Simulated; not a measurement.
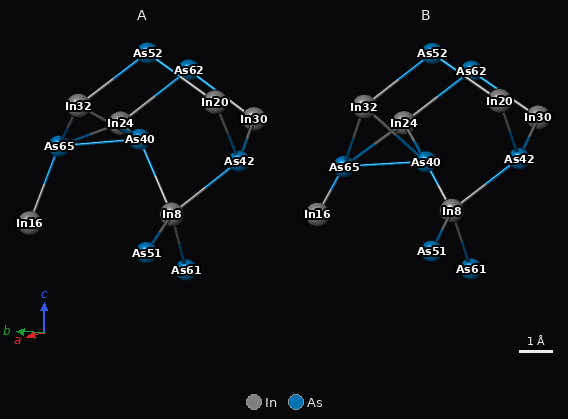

Two geometries of a defect cell of composition In₃₂As₃₃ (cell charge −2), drawn at one scale. One is the start of a relaxation, the other its converged end. A ball-and-stick model of the atoms within 4.2 Å of the atom that moves most (axes of the cell of the calculation (origin shifted)), seen from a free direction.

All numbers below come from DFT, PBEsol, PAW, plane waves. (plane-wave cutoff 420 eV; k-point mesh 1 × 1 × 1; mesh shifted by (0.25, 0.25, 0.25); collinear spin; atoms relaxed in a fixed cell; force threshold 0.03 eV/Å; at most 80 steps)

**Which one is relaxed?**

Structure A is the relaxed one. As40 moves most: 0.70 Å roughly along +c. Largest moves by element: As 0.70 Å, In 0.29 Å. The lattice vectors keep their values. Some distances before and after: In16–As65 1.679 → 2.525 Å, In8–As40 1.752 → 2.567 Å, In24–As40 2.957 → 2.693 Å, In32–As40 2.936 → 2.727 Å. Bond angles that change, for instance: In24–As40–In32 94.1° → 111.9°, In24–As65–In32 93.8° → 109.2°, In8–As40–In24 131.9° → 118.0°. Over 6 geometry steps the energy falls by 19.882 eV per cell of the calculation. The largest force component goes from 40 to 0.021 eV/Å. Cost: 30 s on 1 × NVIDIA GB300 Max-Q with 8 threads of Arm Neoverse-V2, peak memory 2.6 GiB.

Limits of the set-up: the cell is charged, on a uniform background, and energies carry no finite-size correction.
